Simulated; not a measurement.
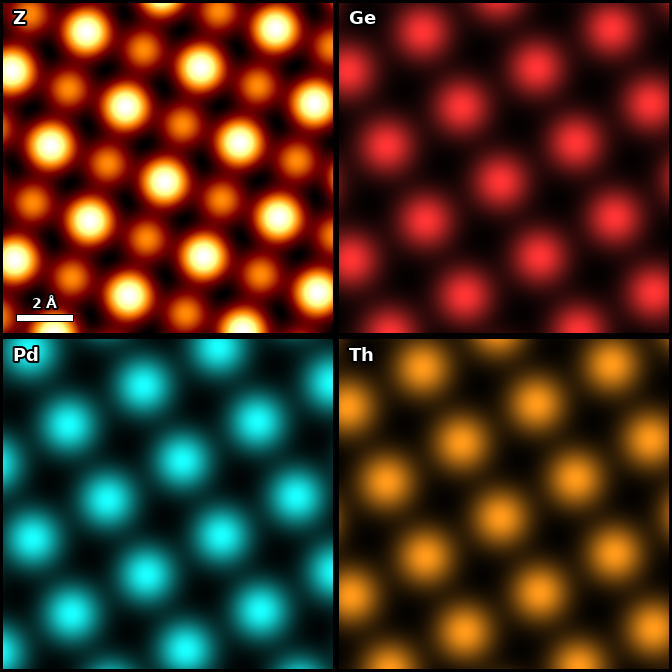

A crystal along [001]. Panel Z: Simulated incoherent Z contrast: every atom adds Z^1.7 spread by a probe of 1.30 Å full width; channelling and multiple scattering are left out. The probe carries 15 % of its weight in a tail 2.5 times as wide. The display is stretched by a gamma of 0.8; percentages refer to the linear signal. The other panels are simulated element maps (the number of atoms of one element along the beam, blurred by 1.7 Å; each on its own scale, no channelling).

### Describe the distribution of the elements over the columns.

The projected cell (3.07 × 3.07 Å, 90°) holds 2 columns: 1 of Th + 2 Ge and 1 of Pd. Columns shared by several elements: Th + 2 Ge. The brightest columns of the Z-contrast image hold Th + 2 Ge.

The crystal is ThGe₂Pd₂ (I4/mmm, No. 139). Structure used: the geometry relaxed at fixed volume with the program, DFT PBE, scalar-relativistic, plane waves, PAW.

The PBE fixed-volume relaxation behind this (5 atoms in its input) needed 14 s on 8 threads of Intel Xeon Platinum 8259CL (Skylake/Cascade Lake), with a peak memory of 0.8 GiB. The host was shared, and the program was a development build.
